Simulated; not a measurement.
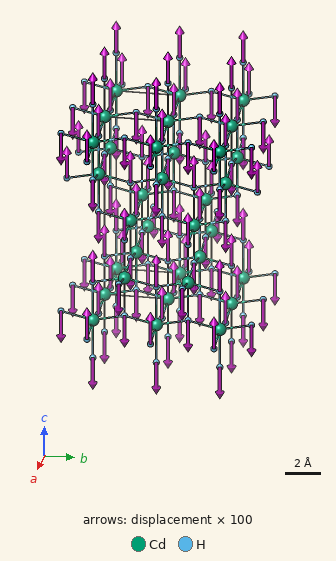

This is a relaxation of solid CdH2 (built on the anatase type). The starting structure is drawn; purple arrows show the displacements (the part carried along by the change of the cell is left out), magnified 100 times.

Style: ball-and-stick. Shown: the conventional cell (2 times the calculation's cell), repeated 2 × 2 × 1 with one cell outlined, from a free direction. Lengths and directions refer to the drawn axes.

Theory: DFT, r2SCAN+rVV10, plane waves, PAW. (plane-wave cutoff 500 eV; k-point mesh 8 × 8 × 8; occupations fermi dirac; smearing width 0.03 eV; no spin polarisation; cell and atoms relaxed; force threshold 0.01 eV/Å; at most 120 steps)

What happened in the run?

Answer. After 6 accepted moves (8 points after the start) the energy has fallen by 1.0 meV per atom. Largest force component: 0.055 eV/Å at the start, 0.00013 eV/Å at the end. The pressure goes from 0.49 to −0.01 GPa. The line search rejected the trial step at point 6 of the run, counted from 0. At 1 point the geometry stayed and the basis and grid were re-selected for the new cell (energy shift of less than 0.05 meV per atom at most each time). The largest moves relative to the cell, 0.020 Å, are those of H atoms. Cd stays in place. The drawn cell changes as follows: a = b 3.724 → 3.780 Å (+1.5 %), c 11.205 → 10.820 Å (−3.4 %); the volume changes by −0.5 %. Near-neighbour distances that change, for instance: Cd–H 2.392 → 2.330 Å, Cd–H 1.906 → 1.927 Å. Among the angles between lasting bonds that change: H–Cd–H 155.2° → 157.6°, Cd–H–Cd 155.2° → 157.6°. The space group stays I4_1/amd (No. 141). Cost: 3.9 min on 2 threads of Intel(R) Xeon(R) Processor @ 2.50GHz (Skylake/Cascade Lake) (shared host), peak memory 0.72 GiB.
